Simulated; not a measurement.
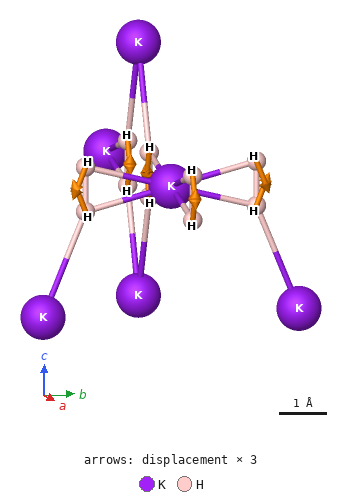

A relaxation of a crystal of K3H8 (a generated structure, set up in P4/mmm) (coarse preliminary run). The starting structure is drawn; orange arrows show the displacements (the part carried along by the change of the cell is left out), magnified 3 times.

Style: ball-and-stick. Shown: the atoms within 4.2 Å of the atom that moves most (axes of the cell of the calculation), slightly off an axis.

Method: DFT PBE, scalar-relativistic, plane waves, PAW. (plane-wave cutoff 420 eV; k-point mesh 4 × 4 × 4; occupations gaussian; smearing width 0.1 eV; no spin polarisation; cell and atoms relaxed; force threshold 0.04 eV/Å; at most 70 steps)

**What happened in the run?**

Over 11 accepted moves (14 points after the start) the energy falls by 539 meV per atom. The largest force component goes from 2.1 to 0.026 eV/Å. The pressure goes from 10.43 to 0.01 GPa. The line search rejected the trial step at point 12 of the run, counted from 0. At 2 points the geometry stayed and the basis and grid were re-selected for the new cell (energy shift of 35.0 meV per atom at most each time). The largest moves relative to the cell, 0.26 Å, are those of H atoms. K stays in place. The drawn cell changes as follows: a = b 5.690 → 7.592 Å (+33.4 %), c 5.505 → 7.111 Å (+29.2 %); the volume changes by +130.0 %. Some distances before and after: H–K 2.458 → 3.377 Å, H–K 1.961 → 2.659 Å, H–H 0.967 → 0.772 Å. The space group stays P4/mmm (No. 123). Cost: 3.7 min on 1 thread of Arm Neoverse N1, with other jobs on the host, peak memory 0.57 GiB.
